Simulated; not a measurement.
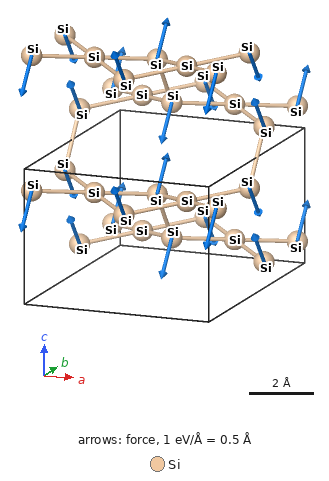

Starting geometry of crystalline Si (a generated structure, set up in Imma) (coarse preliminary run) with the computed forces as blue arrows. The picture is a ball-and-stick view of the conventional cell (2 times the calculation's cell), repeated 1 × 1 × 2 with one cell outlined, seen slightly off an axis. Lengths and directions refer to the drawn axes.

All numbers below come from DFT PBE, scalar-relativistic, plane waves, PAW. Settings: plane-wave cutoff 420 eV; k-point mesh 6 × 6 × 6; occupations gaussian; smearing width 0.1 eV; no spin polarisation; cell and atoms relaxed; force threshold 0.04 eV/Å; at most 70 steps.

Q: What follows when this structure is relaxed?

A: It isn't relaxed: the largest force vector, on Si atoms, is 2.94 eV/Å. The final displacements follow the starting forces only in part (cosine between the two patterns 0.72). The largest moves relative to the cell, 0.21 Å, are those of Si atoms. Cell: a 6.265 → 7.223 Å (+15.3 %), b 8.227 → 9.259 Å (+12.5 %), c 4.404 → 3.687 Å (−16.3 %). Volume +8.6 %. Near-neighbour distances that change, for instance: Si–Si 2.974 → 2.348 Å, Si–Si 2.855 → 3.176 Å, Si–Si 2.133 → 2.405 Å, Si–Si 2.123 → 2.347 Å. New near contacts form: Si–Si (2.97 → 2.35 Å). Bond angles that change, for instance: Si–Si–Si 119.3° → 114.1°, Si–Si–Si 94.5° → 97.3°. The space group (tolerance 0.01 Å) goes from Imma (No. 74) to Cmmm (No. 65). The energy falls by 839 meV per atom in 7 accepted moves (9 points after the start). Largest force component: 2.3 eV/Å at the start, 0.012 eV/Å at the end. Pressure: 29.28 GPa at the start and 0.01 GPa at the end. At 2 points the geometry stayed and the basis and grid were re-selected for the new cell (energy shift of 3.7 meV per atom at most each time).

The PBE cell relaxation behind this (6 atoms in its input) took 2.1 min of wall time on one thread of Intel Xeon at 2.5 GHz (Skylake/Cascade Lake), with a peak memory of 0.47 GiB. The command was `dft run input.yaml --threads 1 --pin off --max-ram 2560MiB --backend cpu --events-out ev --progress --plain --runs-dir out`. The host was shared, so the time is rough. The program was a development build.
